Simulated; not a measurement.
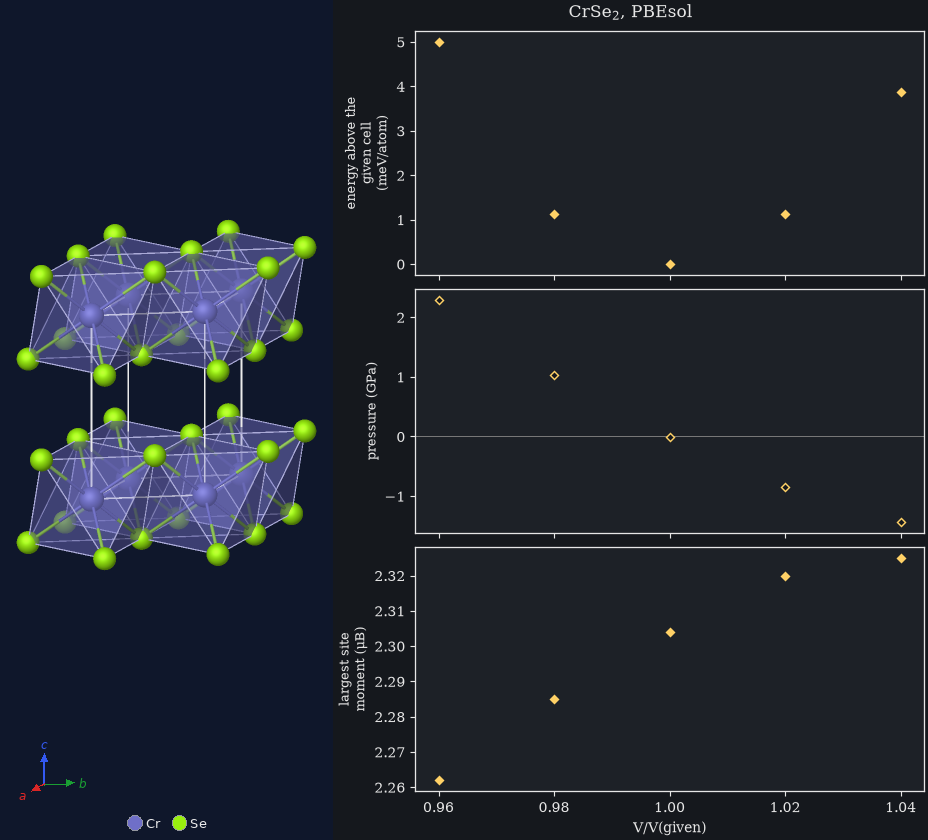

The plot gives the computed energy above the given cell, pressure and largest site moment against V/V(given) for CrSe₂, space group P-3m1 (No. 164) (cell built by us, not taken from a database). The conventional cell is drawn beside the plot.

Cell as given: a = 3.445 Å, b = 3.445 Å, c = 5.566 Å, α = 90.00°, β = 90.00°, γ = 120.00°; 3 atoms.

Calculation: plane-wave density functional theory, PAW datasets, Gaussian smearing 0.05 eV: equation of state, the given cell scaled in volume with shape and atoms relaxed at each volume (as far as symmetry leaves them free). Level: PBEsol, collinear spin. The state reached is ferromagnetic.

- PAW set: soft_2
- wave cutoff: 420 eV
- k mesh: 10×10×6

V(given) is 19.07 Å³/atom.

> At which V/V(given) is the energy above the given cell least?

The lowest computed point is at V/V(given) 1.00 (0.00 meV/atom), and no other minimum shows.

> Read off the course of the pressure.

It falls from 2.290 GPa at V/V(given) 0.96 to −1.435 GPa at 1.04, and changes sign near 1.00.

> What does the largest site moment do across the range?

It rises from 2.262 μB at V/V(given) 0.96 to 2.325 μB at 1.04.

> Is there a gap?

No, the levels on the k mesh show a metal at every point.

Limits of the calculation: no dispersion term, layers or molecules are underbound; no fit given, since scatter or the place of the minimum failed its tests; not tested for a lower state.

Cost: 5 of the runs behind this (inputs of 3 atoms) needed 23 to 43 s of wall time each (median 31 s), on 4 threads (processor not recorded). Launch command: `dft run input.yaml --threads 4 --pin off --max-ram 4096MiB --backend cpu --events-out ev --progress --plain --runs-dir out`. The program was a development build.
